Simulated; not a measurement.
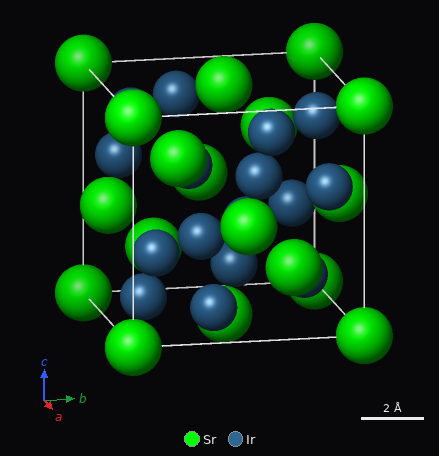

Spheres-only drawing of the structure, looking slightly off an axis. Atoms at the boundary of the conventional unit cell (the box) are drawn once for each face, edge or corner they touch.

SrIr2, cubic Laves phase (C15, MgCu₂ type), space group Fd-3m (No. 227), a = 7.744 Å, b = 7.744 Å, c = 7.744 Å, α = 90.00°, β = 90.00°, γ = 90.00°. The cell started as a structure type known for this compound. Earlier steps of the study, as a rule a relaxation of our own, may have changed the cell and positions, so they can lie some per cent off the listed ones. It went into a calculation with the program.

This one geometry was computed with an electronic-structure code (DFT, plane waves, PAW) at five levels of theory: PBE, LDA, r2SCAN, PBE with spin-orbit coupling and PBEsol.

Q: Which level gives the highest pressure at this volume, and what does that say about its equilibrium volume?

A: Highest: PBE with spin-orbit coupling (0.6 GPa), which points to the largest equilibrium volume. Lowest, with the smallest volume: LDA (-9.9 GPa). Levels within 0.5 GPa of each other can't be told apart.

Q: How does the band gap change with the level of theory?

A: All levels give a metal.

Q: Collect the results in a table.

A:
| level | cutoff (eV) | k-mesh of the run's cell | gap (eV) | pressure (GPa) |
| --- | --- | --- | --- | --- |
| PBE | 420 | 6×6×6 | metal | 0.0 |
| LDA | 420 | 6×6×6 | metal | -9.9 |
| r2SCAN | 500 | 6×6×6 | metal | -2.9 |
| PBE with spin-orbit coupling | 420 | 6×6×6 | metal | 0.6 |
| PBEsol | 420 | 6×6×6 | metal | -6.2 |

Gaps are taken on the k-mesh or band path of each run.

Wall time of the runs with 6 atoms in the input: PBEsol single point, 1.1 s; LDA single point, 1.1 s; r2SCAN single point, 2.6 s; PBE single point with spin-orbit coupling, 8 s; PBE single point, 11 s. They ran on 4 threads of Intel Xeon 6975P-C (Granite Rapids). Launch command: `dft run input.yaml --threads 4 --pin off --max-ram 7168MiB --backend cpu --events-out ev --progress --plain --runs-dir out`. Each time covers all that its run computed. The hosts were shared, and the program was a development build.
